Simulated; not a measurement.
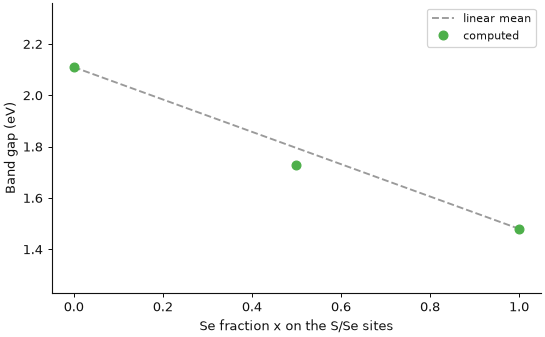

Band gap against composition for ordered alloys between CdS (x = 0) and CdSe (x = 1) on the zincblende lattice, each cell relaxed with r2SCAN. Gaps are the smallest over the k points computed, and direct or indirect in the zone of each ordered cell. HSE06, built-in PAW set, no spin polarisation, no spin-orbit coupling.

Question: How large is the bowing?

Answer: With b = (linear mean − gap)/[x(1 − x)], the cells give 0.3 eV for Cd2SeS (CuAu order).

| cell | x | atoms | space group | volume (Å³/atom) | gap (eV) | kind |
| --- | --- | --- | --- | --- | --- | --- |
| CdS | 0.00 | 2 | F-43m | 25.39 | 2.11 | direct |
| Cd2SeS | 0.50 | 4 | P-4m2 (CuAu order) | 27.07 | 1.73 | direct |
| CdSe | 1.00 | 2 | F-43m | 28.87 | 1.48 | direct |

The end compounds differ by 4.4 % in lattice parameter (cube root of the volume). Small ordered cells aren't random alloys; their gaps depend on the ordering. The PAW data sets were made with another functional. CdS and Cd2SeS: the k mesh is thin for exact exchange. Cd2SeS and CdSe: spin-orbit coupling is left out, which matters for Se. The usual form of CdS is wurtzite, though both occur. Cd2SeS: the cell was built by a generator and needn't be a form met in nature. The usual form of CdSe is wurtzite, though both occur.

Timing: 3 timed runs behind this (HSE06 single point; inputs of 2 to 4 atoms) took 53 s to 5.5 min of wall time each, on 2 to 4 threads of Arm Neoverse V1 or Intel Xeon at 2.7 GHz (where recorded). Launch command of the longest: `dft run input.yaml --threads 2 --pin off --max-ram 2211MiB --backend cpu --events-out ev --progress --plain --runs-dir out`. Some hosts were shared, and the program was a development build.
